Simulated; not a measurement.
**Two runs on Ge**

System: Ge (4 atoms in the cell).
Method of the first run: DFT, revPBE, plane waves (420 eV) with PAW, scalar-relativistic, no spin polarisation.

Text and figures count atoms from 1; the logs count them from 0 in places.

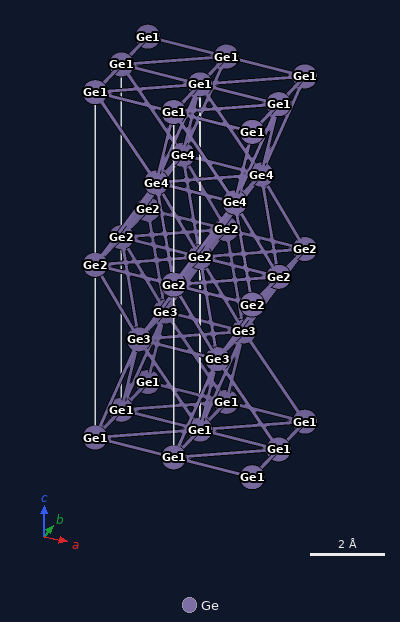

**Figure 1.** The input geometry (ball-and-stick view of the cell of the calculation, repeated 2 × 2 × 1, seen slightly off an axis; atoms are numbered from 1 in the order of the input).

**Input file, the first run**
```yaml
crystal:
  lattice:
    - [2.9534875223, 0.0, 0.0]
    - [-1.4767437612, 2.5577952241, 0.0]
    - [0.0, 0.0, 9.6827828686]
  atoms:
    - { symbol: Ge, position: [1.0, 1.0, 0.0] }
    - { symbol: Ge, position: [1.0, 1.0, 0.5] }
    - { symbol: Ge, position: [0.3333333333, 0.6666666667, 0.25] }
    - { symbol: Ge, position: [0.6666666667, 0.3333333333, 0.75] }
hamiltonian:
  xc: revpbe
  pseudopotentials:
    kind: paw
    paw:
      Ge: "pseudopotentials/Ge.paw"
basis:
  ecutwfc: 420
  fft_grid_basis: typed
kpoints:
  mp_grid: { grid: [16, 16, 5], shift: [0, 0, 0] }
magnetization:
  spin_polarized: false
scf:
  occupations: { method: fermi_dirac, width: 0.1 }
output:
  stress: true
  write_density: true
  write_potential: true
  elf: true
  volumetric_format: npy
```

Hardware: 2 threads of an Arm (aarch64) CPU, shared host.

**Output, shortened to warnings, some set-up lines, iterations and results (the first run)**
```
Basis set: ecut = 420 eV, 1389 PW (Γ)
Symmetry: 24 space group operations
k-points: 90 of 1280
Initial density: superposition of atomic densities (neutral atoms: chi_scale 0, normalization atom), corrected by the library's trained network
[...]
SCF iter   1: F=—  HF=-17194.785828 eV  |F-HF|=—  |Δ(HF+E_count)|=         —  Δρ=2.48e-3  dr2=2.98e-3  ethr=1.77e-3  ⟨swp⟩=5.6  Hψ=11206  notcnv=0
SCF iter   2: F=—  HF=-17194.783984 eV  |F-HF|=—  |Δ(HF+E_count)|=   1.84e-3  Δρ=1.26e-3  dr2=1.26e-3  ethr=5.31e-6  ⟨swp⟩=2.0  Hψ=5728  notcnv=0
SCF iter   3: F=—  HF=-17194.783953 eV  |F-HF|=—  |Δ(HF+E_count)|=   3.13e-5  Δρ=6.62e-4  dr2=3.53e-4  ethr=2.25e-6  ⟨swp⟩=1.0  Hψ=3017  notcnv=0
SCF iter   4: F=—  HF=-17194.783913 eV  |F-HF|=—  |Δ(HF+E_count)|=   3.95e-5  Δρ=8.20e-5  dr2=2.46e-6  ethr=6.30e-7  ⟨swp⟩=2.0  Hψ=3529  notcnv=0
SCF iter   5: F=—  HF=-17194.783915 eV  |F-HF|=—  |Δ(HF+E_count)|=   1.56e-6  Δρ=1.42e-5  dr2=1.67e-7  ethr=4.39e-9  ⟨swp⟩=2.0  Hψ=5539  notcnv=0
SCF iter   6: F=-17194.783915 eV  HF=-17194.783915 eV  |F-HF|=7.14e-9  |Δ(HF+E_count)|=   8.37e-9  Δρ=3.48e-6  dr2=7.57e-9  ethr=1.79e-10  ⟨swp⟩=7.8  Hψ=17181  notcnv=0
SCF 1 converged in 6 iterations: F = -17194.783915 eV  dr2 = 7.57e-9
SCF converged after 6 iterations
Free energy (F): -17194.783915 eV
Harris-Foulkes:  -17194.783915 eV  (|F-HF|=7.14e-9)
Internal energy: -17194.717202 eV  (E = F + TS)
E sigma→0 (E₀):  -17194.750558 eV
Entropy (-TS):   -0.066713 eV (-16.678 meV/atom)
Fermi energy:    11.727537 eV
--- Per-component energies (eV) ---
  E_band       = -421.534644
  E_kinetic    = 441.877686
  E_local      = -8403.083157  (includes V_loc(G=0)·N_el)
  E_nonlocal   = 1659.010346
  E_hartree    = 3679.282108
  E_xc         = -303.490491
  E_vxc        = -258.898343  (∫ρ·V_xc dr)
  E_paw        = -8079.730430  (= ΣΔE_a)
  E_vpaw       = -1219.003661  (= ΣTr[D̂ρ^β])
  E_aug_tail   = 0.001421  (compensation charges beyond the density's cutoff)
  E_ewald      = -6188.062493
  E_core_change = -0.522191  (= ΣΔE_core)
  E_smearing   = -0.066713  (= −TS)
  E_closure    = 0.000000  (closes the sum)
  Σ components = -17194.783915   (vs F -17194.783915, Δ=0.00e0)
--- Stress (GPa, compression-positive) ---
        5.349584      -0.000000       0.000000
        0.000000       5.349584       0.000000
        0.000000       0.000000       6.531681
  P = ⅓ Tr σ = 5.7436 GPa (57.436 kbar)
```

For the second run the input was changed thus:
```diff
-    - [2.9534875223, 0.0, 0.0]
-    - [-1.4767437612, 2.5577952241, 0.0]
-    - [0.0, 0.0, 9.6827828686]
+    - [3.1156388923, 0.0, 0.0]
+    - [-1.5578194462, 2.6982224298, 0.0]
+    - [0.0, 0.0, 10.2143837288]
```

What does this change do to the results?

With the same functional and potentials, the second run lies 4.8 meV per atom lower. The pressure goes from 5.74 to −3.89 GPa. The volume per atom goes from 18.29 to 21.47 Å³. The SCF takes 7 iterations against 6. The plane waves at Γ go from 1389 to 1655.

**Output, shortened to warnings, some set-up lines, iterations and results (the second run)**
```
Basis set: ecut = 420 eV, 1655 PW (Γ)
Symmetry: 24 space group operations
k-points: 90 of 1280
Initial density: superposition of atomic densities (neutral atoms: chi_scale 0, normalization atom), corrected by the library's trained network
[...]
SCF iter   1: F=—  HF=-17194.804806 eV  |F-HF|=—  |Δ(HF+E_count)|=         —  Δρ=2.11e-3  dr2=1.97e-3  ethr=1.77e-3  ⟨swp⟩=5.6  Hψ=11041  notcnv=0
SCF iter   2: F=—  HF=-17194.803214 eV  |F-HF|=—  |Δ(HF+E_count)|=   1.59e-3  Δρ=8.64e-4  dr2=8.47e-4  ethr=3.51e-6  ⟨swp⟩=2.0  Hψ=5874  notcnv=0
SCF iter   3: F=—  HF=-17194.803105 eV  |F-HF|=—  |Δ(HF+E_count)|=   1.09e-4  Δρ=5.96e-4  dr2=3.71e-4  ethr=1.51e-6  ⟨swp⟩=2.0  Hψ=5518  notcnv=0
SCF iter   4: F=—  HF=-17194.803064 eV  |F-HF|=—  |Δ(HF+E_count)|=   4.16e-5  Δρ=2.61e-4  dr2=5.81e-5  ethr=6.62e-7  ⟨swp⟩=1.3  Hψ=3094  notcnv=0
SCF iter   5: F=—  HF=-17194.803057 eV  |F-HF|=—  |Δ(HF+E_count)|=   6.29e-6  Δρ=6.00e-5  dr2=2.06e-6  ethr=1.04e-7  ⟨swp⟩=2.0  Hψ=3559  notcnv=0
SCF iter   6: F=—  HF=-17194.803057 eV  |F-HF|=—  |Δ(HF+E_count)|=   2.04e-7  Δρ=1.43e-5  dr2=1.16e-7  ethr=3.68e-9  ⟨swp⟩=2.0  Hψ=5123  notcnv=0
SCF iter   7: F=-17194.803057 eV  HF=-17194.803057 eV  |F-HF|=7.59e-9  |Δ(HF+E_count)|=   5.65e-8  Δρ=2.75e-6  dr2=8.62e-9  ethr=1.79e-10  ⟨swp⟩=7.8  Hψ=18777  notcnv=0
SCF 1 converged in 7 iterations: F = -17194.803057 eV  dr2 = 8.62e-9
SCF converged after 7 iterations
Free energy (F): -17194.803057 eV
Harris-Foulkes:  -17194.803057 eV  (|F-HF|=7.59e-9)
Internal energy: -17194.730268 eV  (E = F + TS)
E sigma→0 (E₀):  -17194.766662 eV
Entropy (-TS):   -0.072789 eV (-18.197 meV/atom)
Fermi energy:    9.379412 eV
--- Per-component energies (eV) ---
  E_band       = -543.722441
  E_kinetic    = 433.487873
  E_local      = -8916.407809  (includes V_loc(G=0)·N_el)
  E_nonlocal   = 1655.691180
  E_hartree    = 3875.734498
  E_xc         = -299.284136
  E_vxc        = -253.031165  (∫ρ·V_xc dr)
  E_paw        = -8077.422059  (= ΣΔE_a)
  E_vpaw       = -1214.937925  (= ΣTr[D̂ρ^β])
  E_aug_tail   = 0.001241  (compensation charges beyond the density's cutoff)
  E_ewald      = -5866.008865
  E_core_change = -0.522191  (= ΣΔE_core)
  E_smearing   = -0.072789  (= −TS)
  E_closure    = 0.000000  (closes the sum)
  Σ components = -17194.803057   (vs F -17194.803057, Δ=0.00e0)
--- Stress (GPa, compression-positive) ---
       -4.154488       0.000000       0.000000
        0.000000      -4.154488       0.000000
        0.000000       0.000000      -3.368679
  P = ⅓ Tr σ = -3.8926 GPa (-38.926 kbar)
```

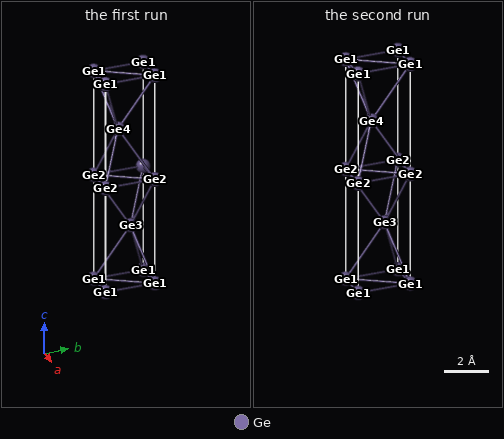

**Figure 2.** The two input geometries at one scale (ball-and-stick view of the cell of the calculation, seen slightly off an axis). No atom moves by more than 0.005 Å relative to the cell. Cell: a = b 2.953 → 3.116 Å (+5.5 %), c 9.683 → 10.214 Å (+5.5 %). Volume +17.4 %. Among the contacts that change: Ge1–Ge3 2.961 → 3.124 Å, Ge1–Ge1 2.953 → 3.116 Å.

**The two runs side by side**

```csv
quantity,the first run,the second run
outcome,converged,converged
free energy per atom (eV),−4298.6960,−4298.7008
"energy per atom, smearing taken to zero (eV)",−4298.6876,−4298.6917
pressure (GPa),5.74,−3.89
volume per atom (Å³),18.29,21.47
SCF iterations,6,7
irreducible k-points,90,90
plane waves at Γ,1389,1655
wall time (shared host),8.4 s,10 s
```

For the first run: The cell is under a pressure of 5.7 GPa at this level, so it is not at its volume of zero pressure.
